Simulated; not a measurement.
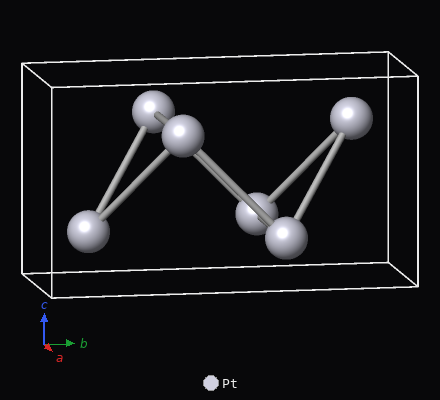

The structure; the drawing may span several cells.

Given this structure, the end point of a relaxation with the program, DFT, PBE, plane waves (420 eV) with PAW, scalar-relativistic; the starting structure was generated, so it need not be a known form of this composition, written in its standard cell:

```
Pt
1.0
     2.72712    0.00000    0.00000
     0.00000    6.54745    0.00000
     0.00000    0.00000    3.74217
Pt
4
Cartesian
  1.3636 0.9238 0.9355
  0.0000 2.3500 2.8066
  0.0000 4.1975 0.9355
  1.3636 5.6237 2.8066
```

Q: What does the kinematic electron diffraction pattern along [101] look like at 200 kV (B = 0.3 Å²)?

A: The spots form a centred rectangular net whose two shortest vectors correspond to d = 3.27 Å and 2.09 Å, 71.4° apart. They are 0 2 0 and 1 1 -1. The pattern has symmetry 2mm. The lattice centring (C) removes all reflections that break h + k = 2n; reflections such as 1 -7 -1, 1 7 -1 are allowed by the space group alone, but for these atoms absent or too weak to see.

Strongest reflections with d > 0.80 Å, one of each family (|F|² from tabulated Gaussian fits of the electron scattering factors, times a small damping for the curvature of the Ewald sphere):

| hkl | d (Å) | I (strongest = 100) |
| --- | --- | --- |
| 1 1 -1 | 2.089 | 100 |
| 0 4 0 | 1.637 | 93 |
| 2 0 -2 | 1.102 | 45 |
| 1 5 -1 | 1.126 | 44 |
| 2 4 -2 | 0.914 | 23 |
| 1 3 -1 | 1.551 | 21 |

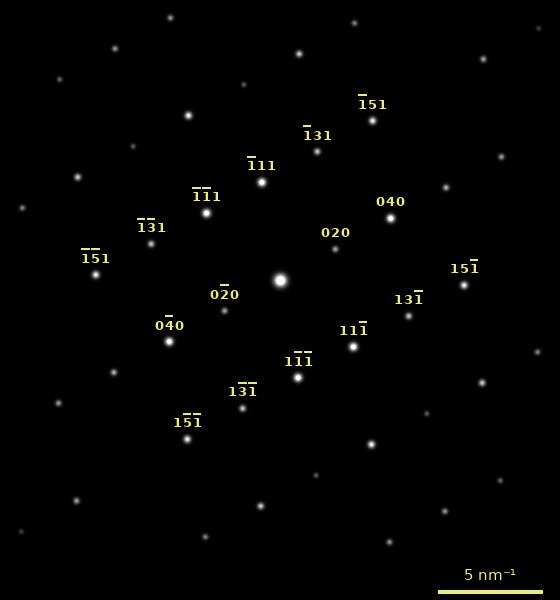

Calculated pattern, seen from the source side with [101] pointing towards the source.

Run time: the PBE relaxation behind this (2 atoms in its input) took 5.3 min (wall time) on one thread of Intel Xeon Platinum 8259CL (Skylake/Cascade Lake). The command was `dft run input.yaml --threads 1 --pin off --max-ram 3584MiB --backend cpu --events-out ev --progress --plain --runs-dir out`. The host was shared with other jobs. The program was a development build.
